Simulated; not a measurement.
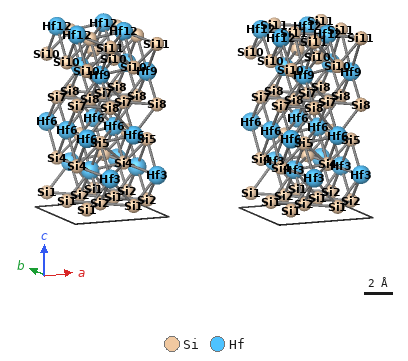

Two geometries of a slab of composition HfSi2 (cut from the Cmcm phase), drawn at one scale. One is the start of a relaxation, the other its converged end. The picture is a ball-and-stick view of the 2 × 2 repeat of the cell, outlined in the plane, without the vacuum, seen slightly off an axis.

Level of theory: DFT PBE, scalar-relativistic, plane waves, PAW. Set-up: plane-wave cutoff 420 eV; k-point mesh 10 × 10 × 1; occupations gaussian; smearing width 0.1 eV; no spin polarisation; dipole correction; atoms relaxed in a fixed cell; force threshold 0.02 eV/Å; at most 60 steps.

Which of the two is the end point?

Answer. The right one is the relaxed one. The slab is the (0 1 0) face of HfSi2. Over 8 geometry steps the energy falls by 0.357 eV per cell of the calculation. The largest force component goes from 1.3 to 0.0015 eV/Å. Si11 moves most relative to the structure's centre: 0.42 Å along the normal (+c). By element the largest moves are Si 0.42 Å, Hf 0.23 Å. The lattice vectors keep their values. Near-neighbour distances that change, for instance: Hf9–Si11 2.970 → 3.325 Å, Si10–Hf12 2.970 → 2.727 Å, Si10–Si11 2.419 → 2.645 Å, Hf9–Hf12 3.581 → 3.404 Å. Among the angles between lasting bonds that change: Si11–Hf12–Si11 147.9° → 175.5°, Si10–Hf12–Si11 101.9° → 116.7°, Si10–Hf12–Si10 76.6° → 84.9°.

A run of the PBE relaxation behind this (12 atoms in its input) took 14 min of wall time on 2 threads of Arm Neoverse V2, with a peak memory of 1.2 GiB. Launch command: `dft run input.yaml --threads 2 --pin off --max-ram 5632MiB --backend cpu --events-out ev --progress --plain --runs-dir out`. The host was shared, and the program was a development build.
